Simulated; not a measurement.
System: GeSi (ordered alloy on diamond lattice), space group R-3m (No. 166), 4 atoms in the primitive cell, relaxed with r2SCAN; a = 3.925 Å, c = 19.232 Å (hexagonal axes). Starting point: PBE, built-in PAW set, no spin polarisation, no spin-orbit coupling, 4×4×4 k mesh, 420 eV cutoff, fixed occupations. Many-body step: G0W0 with empty bands 138, screening cutoff 80 eV and frequency treatment contour deformation.

In PBE the smallest gap over these k points is 0.50 eV, with direct gaps of 0.50 eV at Γ, 1.80 eV at Z and 1.93 eV at F.

### What does G0W0 give?

Over the k points that were corrected, the smallest gap goes from 0.50 eV in PBE (direct at Γ) to 0.88 eV in G0W0 (Γ to F), a change of +0.38 eV (+74 %). Counted from the valence top, the lowest empty level moves by +0.63 eV at Γ, +0.49 eV at Z and +0.33 eV at F; over the 9 points that were corrected the shifts run from +0.31 to +0.63 eV: a spread of 0.32 eV on a mean of 0.42 eV, so one scissor shift doesn't describe this level. Only two empty levels a point were corrected, so a higher one could drop under them. The top filled level also moves against the valence top, by −0.09 eV at L. The quasiparticle weight (renormalisation factor) lies between 0.73 and 0.77 for the top filled and first empty levels.

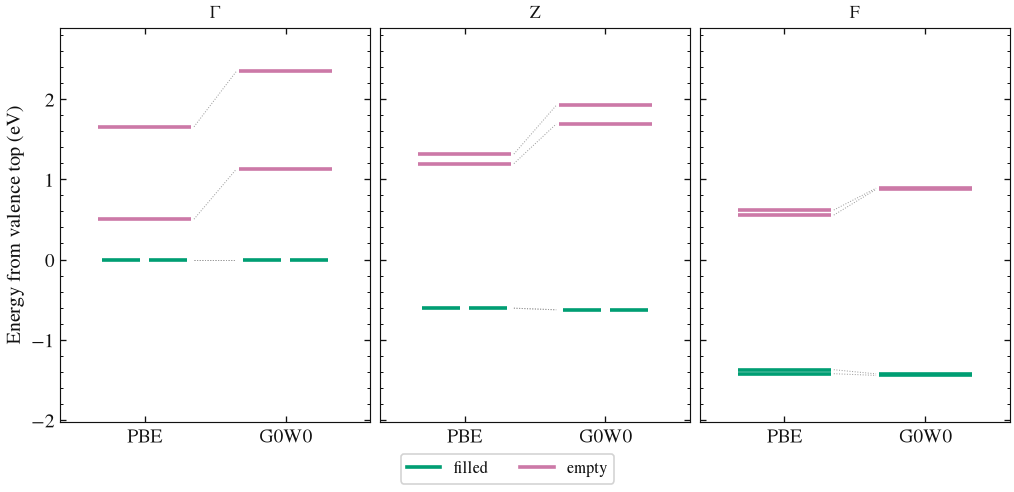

Levels at Γ, Z and F in PBE and in G0W0, each set counted from its own valence top. In reduced coordinates of the cell that was run, Z is (0.5, 0.5, 0.5) and F is (0.5, 0.5, 0).

| k point | PBE direct gap (eV) | G0W0 direct gap (eV) |
| --- | --- | --- |
| Γ | 0.50 | 1.13 |
| Z | 1.80 | 2.32 |
| F | 1.93 | 2.30 |

The k mesh is coarse (spacing up to 0.47 Å⁻¹), so the values aren't converged. The GW screening of so narrow a gap isn't settled on this k mesh. Spin-orbit coupling is left out, which matters for Ge. The cell was built by a generator and needn't be a form met in nature. Bands, cutoffs and mesh are finite, so these values aren't at the basis limit.

Timing: the run behind this (4 atoms in its input) took 66 s of wall time on 2 threads of Arm Neoverse V1, with a peak memory of 0.44 GiB. Command: `dft run input.yaml --threads 2 --pin off --max-ram 3686MiB --backend cpu --events-out ev --progress --plain --runs-dir out`. The host was shared, so the time is rough. The program was a development build.
